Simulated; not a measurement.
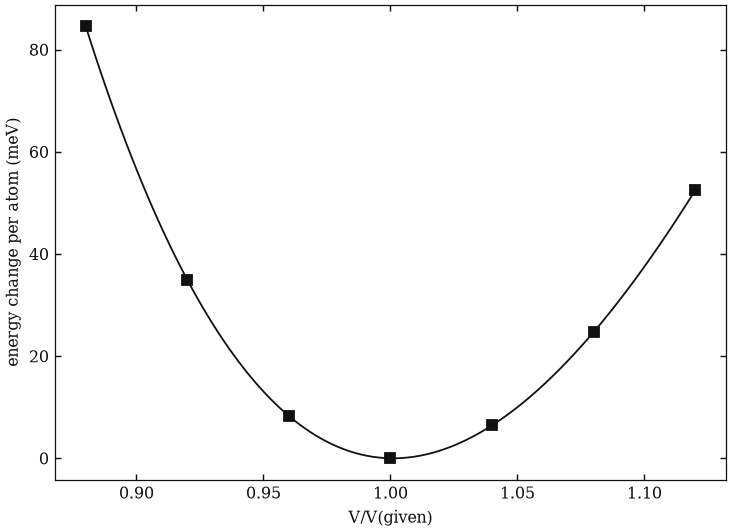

The figure shows the energy change per atom against V/V(given) for As, space group P6/mmm (No. 191).

Structure:
```xyz
3
Lattice="4.8835 0.0000 0.0000 -2.4417 4.2292 0.0000 0.0000 0.0000 2.8476" Properties=species:S:1:pos:R:3 pbc="T T T"
As   -2.4417    4.2292    0.0000
As    0.0000    2.8195    1.4238
As    2.4417    1.4097    1.4238
```

Computed with an electronic-structure code: plane-wave DFT, scalar-relativistic PAW made under PBE with cores redone for the functional, no dispersion; the given relaxed cell is scaled uniformly, energy at zero smearing counts from the unscaled cell, pressure at the given Fermi-Dirac smearing is positive in compression. Level: RPBE, no spin polarisation.

- wave cutoff: 420 eV
- smearing width: 0.1 eV
- k mesh: 9×9×12

V(given) is 19.60 Å³/atom.

From this curve and the settings, what does the calculation give for the pressure at the same points?

The pressure falls from 12.96 GPa at V/V(given) 0.88 to −6.43 GPa at 1.12, and changes sign near 1.00.

```tsv
V/V(given)	pressure (GPa)
0.88	12.96
0.92	7.73
0.96	3.54
1.00	0.19
1.04	-2.50
1.08	-4.67
1.12	-6.43
```

Time and hardware: 7 timed runs behind this (RPBE equation of state; inputs of 3 atoms) took 3 to 4.4 s of wall time each (median 3.4 s), on 2 threads (processor not recorded). The program was a development build.
